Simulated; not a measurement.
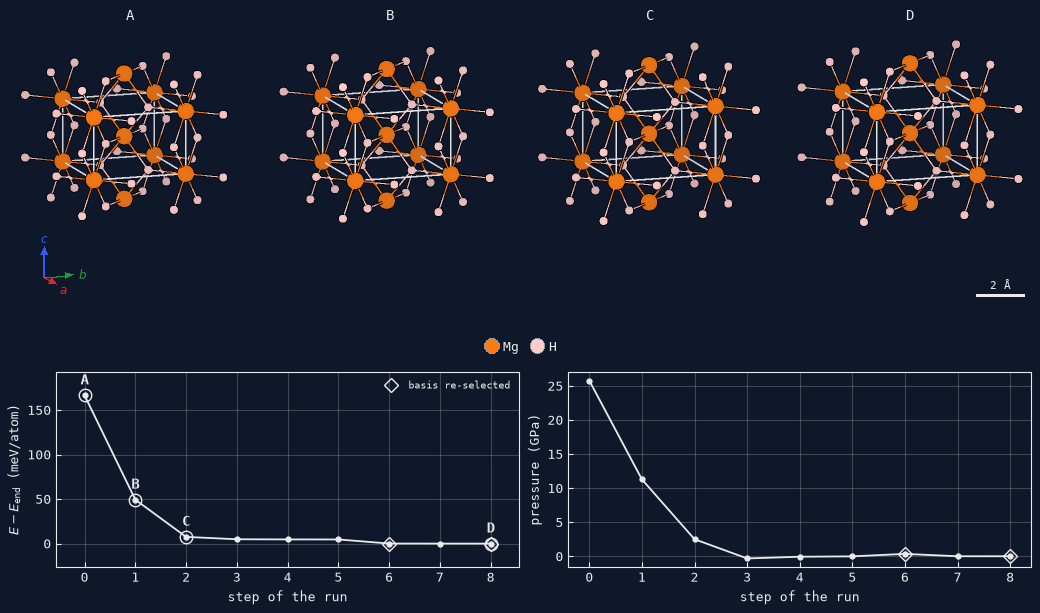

Frames of a relaxation of crystalline MgH₂ (built on the rutile type), marked on the history of the run. A ball-and-stick model of the cell of the calculation, seen slightly off an axis.

Computed with DFT, PBEsol, plane waves, PAW. (plane-wave cutoff 420 eV; k-point mesh 6 × 6 × 8; occupations fermi dirac; smearing width 0.03 eV; no spin polarisation; cell and atoms relaxed; force threshold 0.01 eV/Å; at most 120 steps)

**What happens along the run?**

No atom moves by more than 0.005 Å relative to the cell. The volume changes by +33.6 %, with a = b 4.088 → 4.475 Å (+9.5 %), c 2.698 → 3.008 Å (+11.5 %). Among the contacts that change: Mg–Mg 2.698 → 3.008 Å, H–Mg 1.758 → 1.948 Å, H–Mg 1.763 → 1.927 Å. The space group stays P4_2/mnm (No. 136). Over 6 accepted moves (8 points after the start) the energy falls by 166 meV per atom. Largest force component: 0.17 eV/Å at the start, under 0.0001 eV/Å at the end. Pressure: 25.78 GPa at the start and 0.02 GPa at the end. At 2 points the geometry stayed and the basis and grid were re-selected for the new cell (energy shift of 4.6 meV per atom at most each time). Energy changes below include the shifts from bases selected anew. From step 0 to 1: volume +13.8 %, energy −117 meV per atom. From step 1 to 2: volume +12.0 %, energy −41.8 meV per atom. From step 2 to 8: volume +4.8 %, energy −7.6 meV per atom.

The PBEsol relaxation behind this (6 atoms in its input) took 17 s (wall time) on 2 threads of Intel Xeon at 2.5 GHz (Skylake/Cascade Lake), with a peak memory of 0.38 GiB. The command was `dft run input.yaml --threads 2 --pin off --max-ram 2211MiB --backend cpu --events-out ev --progress --plain --runs-dir out`. The host was shared, so the time is rough. The program was a development build.
